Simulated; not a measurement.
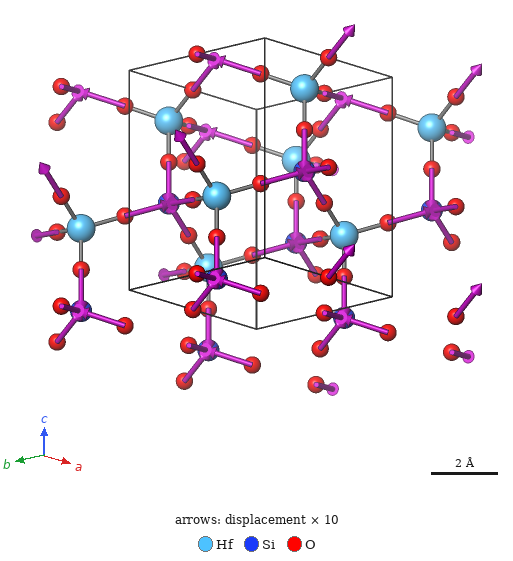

A relaxation of solid HfSiO₄ (a generated structure, set up in P6_3mc) (coarse preliminary run). The starting structure is drawn; purple arrows show the displacements (the part carried along by the change of the cell is left out), 10 times their true length.

A ball-and-stick model of the cell of the calculation, repeated 2 × 2 × 1 with one cell outlined, seen from a free direction.

Theory: DFT PBE, scalar-relativistic, plane waves, PAW. Settings: plane-wave cutoff 420 eV; k-point mesh 6 × 6 × 2; occupations gaussian; smearing width 0.1 eV; no spin polarisation; cell and atoms relaxed; force threshold 0.04 eV/Å; at most 70 steps.

Which element moves most?

Oxygen: up to 0.16 Å, against 0.00 Å for silicon.

Describe the change and its energy.

Over 9 accepted moves (11 points after the start) the energy falls by 7072 meV per atom. Largest force component: 38 eV/Å at the start, 0.0029 eV/Å at the end. The pressure goes from 292.19 to 0.31 GPa. At 2 points the geometry stayed and the basis and grid were re-selected for the new cell (energy shift of 452 meV per atom at most each time). The largest moves relative to the cell, 0.16 Å, are those of O atoms. Si and Hf stay in place. The volume changes by +97.3 %, with a = b 4.646 → 5.836 Å (+25.6 %), c 7.605 → 9.512 Å (+25.1 %). Near-neighbour distances that change, for instance: Hf–Si 2.843 → 3.572 Å, Hf–O 1.422 → 1.940 Å, O–Si 1.422 → 1.631 Å. The space group stays P6_3mc (No. 186). Cost: 6.4 min on 1 thread of Intel(R) Xeon(R) Processor @ 2.50GHz (Skylake/Cascade Lake), with other jobs on the host, peak memory 0.59 GiB.
